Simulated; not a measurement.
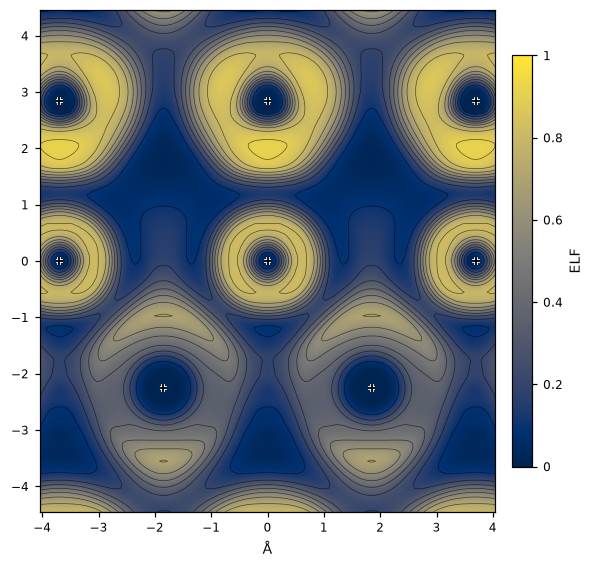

The ELF on a plane through atoms (crosses mark nuclei in the plane).

These are results of DFT PBE, spin-orbit coupling, plane waves, PAW, not measurements.

Candidates:
A. ZrS, a = 5.23 Å, b = 5.23 Å, c = 5.23 Å, α = 90.00°, β = 90.00°, γ = 90.00°. Space group Fm-3m; started from the rocksalt prototype.
B. ZrGeS, a = 3.70 Å, b = 3.70 Å, c = 8.20 Å, α = 90.00°, β = 90.00°, γ = 90.00°. Space group P4/nmm; started from the PbFCl prototype; changed on purpose from its base cell (volume × 1.040); computed pressure about −4 GPa in this cell.

**Which candidate gave the map?**

Candidate B: ZrGeS on the (100) plane of the conventional cell, which holds Zr, Ge and S. Zr–Ge (2.92 Å): the ELF peaks at about 0.65 in the valence shell of Ge, 1.2 Å from its nucleus, and is about 0.45 at the midpoint. Zr–S (2.84 Å): the ELF peaks at about 0.90 in the valence shell of S, 0.8 Å from its nucleus, and is about 0.40 at the midpoint.

Wall time of the runs: PBE single point with spin-orbit coupling (2 atoms), 6 s; PBE fixed-volume relaxation with spin-orbit coupling (6 atoms), 1.9 min. They ran on 4 threads of Arm Neoverse V1. This isn't a like-for-like benchmark. The hosts were shared with other jobs. The program was a development build.
